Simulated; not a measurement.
## What a change does: single-point calculation on Ir

System: Ir (Fd-3m, 2 atoms in the cell).
Method of run A: DFT, LDA (PW92), plane waves (420 eV) with PAW, scalar-relativistic, no spin polarisation.

Text and figures count atoms from 1; the logs count them from 0 in places.

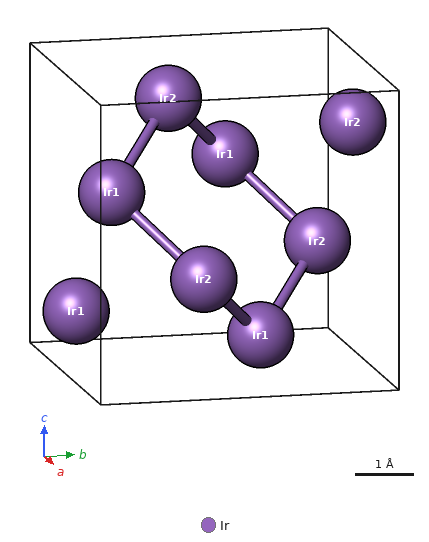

Figure 1. The input geometry (ball-and-stick view of the cell 4 times as large as that of the calculation, set on its symmetry axes, seen slightly off an axis; atoms are numbered from 1 in the order of the input). Near neighbours in the crystal (not all of them lie inside the picture): Ir has 4 Ir at 2.31 Å.

### Input, run A
```yaml
crystal:
  lattice:
    - [0.0, 2.6634940114, 2.6634940114]
    - [2.6634940114, 0.0, 2.6634940114]
    - [2.6634940114, 2.6634940114, 0.0]
  atoms:
    - { symbol: Ir, position: [0.125, 0.125, 0.125] }
    - { symbol: Ir, position: [0.875, 0.875, 0.875] }
hamiltonian:
  xc: lda
  pseudopotentials:
    kind: paw
    paw:
      Ir: "pseudopotentials/Ir.paw"
basis:
  ecutwfc: 420
  fft_grid_basis: typed
kpoints:
  mp_grid: { grid: [11, 11, 11], shift: [0, 0, 0] }
magnetization:
  spin_polarized: false
scf:
  occupations: { method: fermi_dirac, width: 0.1 }
  lower_state_search: "off"
output:
  stress: true
```

Hardware: 2 threads of an x86-64 CPU, shared host.

### Output, shortened to warnings, some set-up lines, iterations and results (run A)
```
Warning: [file] the record states the generating functional pbe (its physics header spells it `PBE`), which answers neither for hamiltonian.xc's functional nor for the lda family's — results may be inconsistent (PPs are generated against a specific XC)
Basis set: ecut = 420 eV, 725 PW (Γ)
Symmetry: 48 space group operations
k-points: 56 of 1331
Initial density: superposition of atomic densities (neutral atoms: chi_scale 0, normalization atom), corrected by the library's trained network
[...]
SCF iter   1: F=—  HF=-23324.169923 eV  |F-HF|=—  |Δ(HF+E_count)|=         —  Δρ=1.11e-2  dr2=2.67e-2  ethr=1.77e-3  ⟨swp⟩=5.2  Hψ=4959  notcnv=0
SCF iter   2: F=—  HF=-23324.166192 eV  |F-HF|=—  |Δ(HF+E_count)|=   3.73e-3  Δρ=5.59e-3  dr2=6.99e-3  ethr=7.85e-5  ⟨swp⟩=1.9  Hψ=1763  notcnv=0
SCF iter   3: F=—  HF=-23324.164940 eV  |F-HF|=—  |Δ(HF+E_count)|=   1.25e-3  Δρ=7.17e-4  dr2=1.67e-4  ethr=2.06e-5  ⟨swp⟩=2.0  Hψ=1662  notcnv=0
SCF iter   4: F=—  HF=-23324.164913 eV  |F-HF|=—  |Δ(HF+E_count)|=   2.70e-5  Δρ=1.57e-4  dr2=1.37e-5  ethr=4.92e-7  ⟨swp⟩=2.1  Hψ=1554  notcnv=0
SCF iter   5: F=—  HF=-23324.164917 eV  |F-HF|=—  |Δ(HF+E_count)|=   3.94e-6  Δρ=4.89e-5  dr2=1.15e-6  ethr=4.02e-8  ⟨swp⟩=2.2  Hψ=1593  notcnv=0
SCF iter   6: F=-23324.164917 eV  HF=-23324.164917 eV  |F-HF|=2.88e-8  |Δ(HF+E_count)|=   2.78e-8  Δρ=1.13e-5  dr2=3.60e-8  ethr=2.94e-10  ⟨swp⟩=4.6  Hψ=4012  notcnv=0
SCF 1 converged in 6 iterations: F = -23324.164917 eV  dr2 = 3.60e-8
SCF converged after 6 iterations
Free energy (F): -23324.164917 eV
Harris-Foulkes:  -23324.164917 eV  (|F-HF|=2.88e-8)
Internal energy: -23324.111344 eV  (E = F + TS)
E sigma→0 (E₀):  -23324.138131 eV
Entropy (-TS):   -0.053573 eV (-26.786 meV/atom)
Fermi energy:    18.022841 eV
--- Per-component energies (eV) ---
  E_band       = -441.771151
  E_kinetic    = 1248.066118
  E_local      = -3401.234253  (includes V_loc(G=0)·N_el)
  E_nonlocal   = 164.369915
  E_hartree    = 1312.202794
  E_xc         = -531.597683
  E_vxc        = -598.111681  (∫ρ·V_xc dr)
  E_paw        = -17908.519814  (= ΣΔE_a)
  E_vpaw       = -479.265922  (= ΣTr[D̂ρ^β])
  E_aug_tail   = 0.000117  (compensation charges beyond the density's cutoff)
  E_ewald      = -4208.221744
  E_core_change = 0.823204  (= ΣΔE_core)
  E_smearing   = -0.053573  (= −TS)
  E_closure    = -0.000000  (closes the sum)
  Σ components = -23324.164917   (vs F -23324.164917, Δ=0.00e0)
--- Stress (GPa, compression-positive) ---
       21.981502      -0.000000       0.000000
       -0.000000      21.981502      -0.000000
       -0.000000      -0.000000      21.981502
  P = ⅓ Tr σ = 21.9815 GPa (219.815 kbar)
```

For run B the input was changed thus:
```diff
-    - [0.0, 2.6634940114, 2.6634940114]
-    - [2.6634940114, 0.0, 2.6634940114]
-    - [2.6634940114, 2.6634940114, 0.0]
+    - [0.0, 2.6243192913, 2.6243192913]
+    - [2.6243192913, 0.0, 2.6243192913]
+    - [2.6243192913, 2.6243192913, 0.0]
```

How does run B compare with run A?

With the same functional and potentials, run B lies 151.2 meV per atom higher. The pressure goes from 21.98 to 37.60 GPa. The volume per atom goes from 18.90 to 18.07 Å³. The cell is scaled evenly with the atoms at fixed fractional positions, so −ΔP/Δ ln V estimates the bulk modulus midway between the two volumes: about 350 GPa. The number of SCF iterations is the same.

### Output, shortened to warnings, some set-up lines, iterations and results (run B)
```
Warning: [file] the record states the generating functional pbe (its physics header spells it `PBE`), which answers neither for hamiltonian.xc's functional nor for the lda family's — results may be inconsistent (PPs are generated against a specific XC)
Basis set: ecut = 420 eV, 725 PW (Γ)
Symmetry: 48 space group operations
k-points: 56 of 1331
Initial density: superposition of atomic densities (neutral atoms: chi_scale 0, normalization atom), corrected by the library's trained network
[...]
SCF iter   1: F=—  HF=-23323.870419 eV  |F-HF|=—  |Δ(HF+E_count)|=         —  Δρ=1.13e-2  dr2=3.47e-2  ethr=1.77e-3  ⟨swp⟩=5.1  Hψ=5012  notcnv=0
SCF iter   2: F=—  HF=-23323.864698 eV  |F-HF|=—  |Δ(HF+E_count)|=   5.72e-3  Δρ=5.72e-3  dr2=9.57e-3  ethr=1.02e-4  ⟨swp⟩=1.3  Hψ=1712  notcnv=0
SCF iter   3: F=—  HF=-23323.862588 eV  |F-HF|=—  |Δ(HF+E_count)|=   2.11e-3  Δρ=8.50e-4  dr2=2.77e-4  ethr=2.81e-5  ⟨swp⟩=2.0  Hψ=1677  notcnv=0
SCF iter   4: F=—  HF=-23323.862513 eV  |F-HF|=—  |Δ(HF+E_count)|=   7.46e-5  Δρ=1.96e-4  dr2=2.10e-5  ethr=8.15e-7  ⟨swp⟩=2.3  Hψ=1596  notcnv=0
SCF iter   5: F=—  HF=-23323.862516 eV  |F-HF|=—  |Δ(HF+E_count)|=   2.54e-6  Δρ=5.36e-5  dr2=9.13e-7  ethr=6.17e-8  ⟨swp⟩=2.0  Hψ=1609  notcnv=0
SCF iter   6: F=-23323.862516 eV  HF=-23323.862516 eV  |F-HF|=3.09e-8  |Δ(HF+E_count)|=   3.11e-7  Δρ=1.32e-5  dr2=4.26e-8  ethr=2.94e-10  ⟨swp⟩=4.1  Hψ=3859  notcnv=0
SCF 1 converged in 6 iterations: F = -23323.862516 eV  dr2 = 4.26e-8
SCF converged after 6 iterations
Free energy (F): -23323.862516 eV
Harris-Foulkes:  -23323.862516 eV  (|F-HF|=3.09e-8)
Internal energy: -23323.813235 eV  (E = F + TS)
E sigma→0 (E₀):  -23323.837876 eV
Entropy (-TS):   -0.049281 eV (-24.641 meV/atom)
Fermi energy:    19.157115 eV
--- Per-component energies (eV) ---
  E_band       = -409.851980
  E_kinetic    = 1252.147916
  E_local      = -3310.276512  (includes V_loc(G=0)·N_el)
  E_nonlocal   = 165.145935
  E_hartree    = 1281.589421
  E_xc         = -533.013439
  E_vxc        = -599.947471  (∫ρ·V_xc dr)
  E_paw        = -17909.189593  (= ΣΔE_a)
  E_vpaw       = -480.102357  (= ΣTr[D̂ρ^β])
  E_aug_tail   = 0.000117  (compensation charges beyond the density's cutoff)
  E_ewald      = -4271.040285
  E_core_change = 0.823204  (= ΣΔE_core)
  E_smearing   = -0.049281  (= −TS)
  E_closure    = -0.000000  (closes the sum)
  Σ components = -23323.862516   (vs F -23323.862516, Δ=0.00e0)
--- Stress (GPa, compression-positive) ---
       37.604201       0.000000       0.000000
       -0.000000      37.604201      -0.000000
        0.000000      -0.000000      37.604201
  P = ⅓ Tr σ = 37.6042 GPa (376.042 kbar)
```

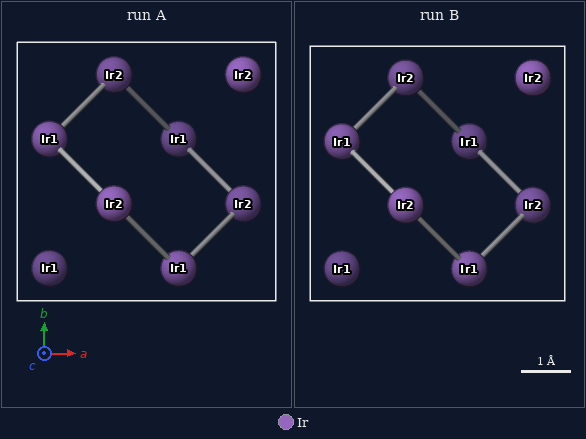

Figure 2. The two input geometries at one scale (ball-and-stick view of the cell 4 times as large as that of the calculation, set on its symmetry axes, along the c axis). The atoms keep their places relative to the cell (all moves are under 0.005 Å). The drawn cell changes as follows: a = b = c 5.327 → 5.249 Å (−1.5 %); the volume changes by −4.3 %. Among the contacts that change: Ir1–Ir2 2.307 → 2.273 Å.

### The two runs side by side

```tsv
quantity	run A	run B
outcome	converged	converged
free energy per atom (eV)	−11662.0825	−11661.9313
energy per atom, smearing taken to zero (eV)	−11662.0691	−11661.9189
pressure (GPa)	21.98	37.60
volume per atom (Å³)	18.90	18.07
SCF iterations	6	6
irreducible k-points	56	56
plane waves at Γ	725	725
wall time (shared host)	0.59 s	0.57 s
```

For both runs: Warnings: the PAW datasets were made with another functional. Spin–orbit coupling is left out, which matters for Ir. For run A: The cell is under a pressure of 22 GPa at this level, so it is not at its volume of zero pressure. For run B: The cell is under a pressure of 38 GPa at this level, so it is not at its volume of zero pressure.
